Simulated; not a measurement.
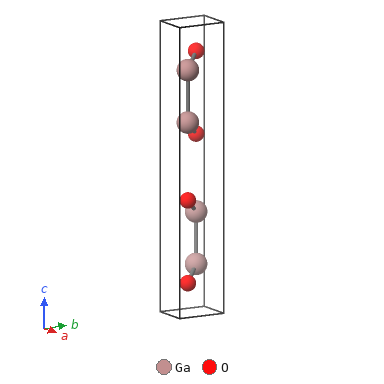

System: GaO, space group P6_3/mmc (No. 194) (cell built by us, not taken from a database). The picture shows the conventional cell.

Input of the run:
```
crystal:
  lattice:
    - [3.1046628427, 0.0, 0.0]
    - [-1.5523314213, 2.688716892, 0.0]
    - [0.0, 0.0, 13.9146021099]
  atoms:
    - { symbol: Ga, position: [0.3333333333, 0.6666666667, 0.1599723233] }
    - { symbol: Ga, position: [0.6666666667, 0.3333333333, 0.6599723233] }
    - { symbol: Ga, position: [0.3333333333, 0.6666666667, 0.3400276767] }
    - { symbol: Ga, position: [0.6666666667, 0.3333333333, 0.8400276767] }
    - { symbol: O, position: [0.3333333333, 0.6666666667, 0.6076662279] }
    - { symbol: O, position: [0.6666666667, 0.3333333333, 0.1076662279] }
    - { symbol: O, position: [0.3333333333, 0.6666666667, 0.8923337721] }
    - { symbol: O, position: [0.6666666667, 0.3333333333, 0.3923337721] }
basis:
  ecutwfc: 420
kpoints:
  mp_grid: { grid: [12, 12, 2] }
hamiltonian:
  xc: pbe
scf:
  occupations: { method: fixed }
output:
  eigenvalues: true
phonons:
  method: dfpt
  dielectric: true
  rigid_motions: translations
  eigenvectors: true
```

Run as:
```bash
dft run input.yaml --threads 2 --pin off --max-ram 6144MiB --backend cpu --events-out ev --progress --plain --runs-dir out
```

Calculation: infrared-active and silent optical phonons at the zone centre of an insulator with atoms at rest in the given cell, intensity summed over the level, zero macroscopic field, imaginary frequencies are negative; PAW. Level: PBE, no spin polarisation.

- wave cutoff: 420 eV
- k mesh: 12×12×2
- occupations: fixed
- pressure: 0 GPa

What does the calculation give for the infrared spectrum of the zone-centre phonons?

The strongest infrared line is at 451.5 cm⁻¹, followed by 402.6 (14 % of it).

```json
{"frequency (cm⁻¹)": "19.0", "degeneracy": "1", "infrared ((D/Å)²/amu)": "0"}
{"frequency (cm⁻¹)": "21.9", "degeneracy": "2", "infrared ((D/Å)²/amu)": "0"}
{"frequency (cm⁻¹)": "74.8", "degeneracy": "2", "infrared ((D/Å)²/amu)": "0"}
{"frequency (cm⁻¹)": "77.6", "degeneracy": "2", "infrared ((D/Å)²/amu)": "0"}
{"frequency (cm⁻¹)": "196.2", "degeneracy": "1", "infrared ((D/Å)²/amu)": "0"}
{"frequency (cm⁻¹)": "197.5", "degeneracy": "1", "infrared ((D/Å)²/amu)": "0"}
{"frequency (cm⁻¹)": "402.6", "degeneracy": "1", "infrared ((D/Å)²/amu)": "11.8"}
{"frequency (cm⁻¹)": "451.3", "degeneracy": "2", "infrared ((D/Å)²/amu)": "0"}
{"frequency (cm⁻¹)": "451.5", "degeneracy": "2", "infrared ((D/Å)²/amu)": "84.4"}
{"frequency (cm⁻¹)": "452.0", "degeneracy": "2", "infrared ((D/Å)²/amu)": "0"}
{"frequency (cm⁻¹)": "452.2", "degeneracy": "2", "infrared ((D/Å)²/amu)": "0"}
{"frequency (cm⁻¹)": "477.4", "degeneracy": "1", "infrared ((D/Å)²/amu)": "0"}
{"frequency (cm⁻¹)": "487.2", "degeneracy": "1", "infrared ((D/Å)²/amu)": "0"}
{"frequency (cm⁻¹)": "490.7", "degeneracy": "1", "infrared ((D/Å)²/amu)": "0"}
```

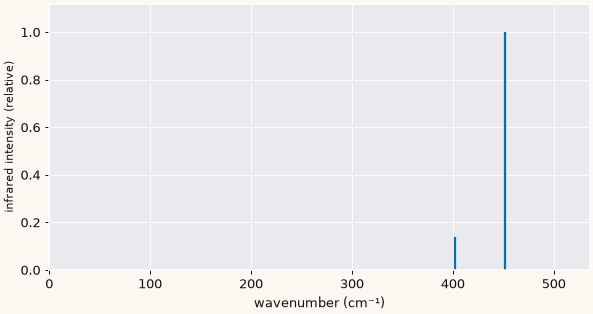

The spectrum is scaled to its strongest line. These are zero-field (TO) frequencies; inactive modes don't show.

Caveats: response not fully shown to be converged on the k mesh; weakly bound, no dispersion correction.

Run time: a run of the PBE phonon calculation behind this needed 6.8 min on 2 threads of Arm Neoverse V2, with a peak memory of 2.1 GiB. The host was shared, and the program was a development build.
